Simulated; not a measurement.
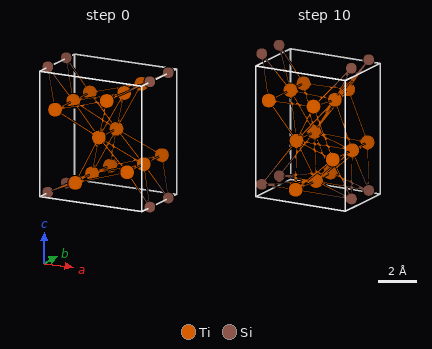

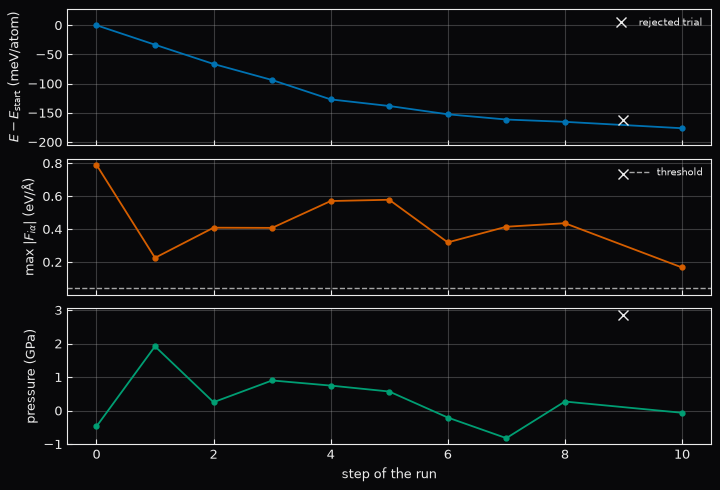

First and last geometry of a relaxation of crystalline Ti$_{5}$Si (a generated structure, set up in Pm) (coarse preliminary run), with the history of the run. A ball-and-stick model of the cell of the calculation, seen slightly off an axis.

Level of theory: DFT PBE, scalar-relativistic, plane waves, PAW. (plane-wave cutoff 420 eV; k-point mesh 4 × 4 × 4; occupations gaussian; smearing width 0.1 eV; no spin polarisation; cell and atoms relaxed; force threshold 0.04 eV/Å; at most 70 steps)

Question: What do the curves and the structures tell?

Answer: The run was cut off at its time limit before the relaxation converged, so the last structure is only a point on the way. A Ti atom moves most relative to the cell: 0.81 Å along [3 0 −1]. By element the largest moves are Ti 0.81 Å, Si 0.43 Å. Cell: a 5.765 → 5.068 Å (−12.1 %), b 5.537 → 5.542 Å (+0.1 %), c 6.756 → 7.043 Å (+4.2 %), β 94.6° → 95.6°. Volume −8.4 %. Among the contacts that change: Si–Ti 4.265 → 2.896 Å, Ti–Ti 4.118 → 2.791 Å, Ti–Ti 3.186 → 4.489 Å, Ti–Ti 4.057 → 2.870 Å. New near contacts form: Ti–Ti (3.93 → 2.83 Å), Ti–Ti (3.95 → 3.00 Å), Ti–Ti (4.06 → 2.87 Å), Ti–Ti (4.12 → 2.79 Å). Near contacts open: Ti–Ti (3.19 → 4.49 Å), Ti–Ti (3.20 → 4.38 Å). The space group stays Pm (No. 6). The energy falls by 176 meV per atom in 9 accepted moves (10 points after the start). The largest force component goes from 0.79 to 0.17 eV/Å. The pressure goes from −0.47 to −0.06 GPa. The line search rejected the trial step at point 9 of the run, counted from 0.

Time and hardware: the PBE cell relaxation behind this (12 atoms in its input) was stopped at its time limit after 3.7 min of wall time on one thread of AMD EPYC 9R45 (Zen 5), with a peak memory of 0.72 GiB. Command: `dft run input.yaml --threads 1 --pin off --max-ram 2560MiB --backend cpu --events-out ev --progress --plain --runs-dir out`. The host was shared with other jobs. The program was a development build.
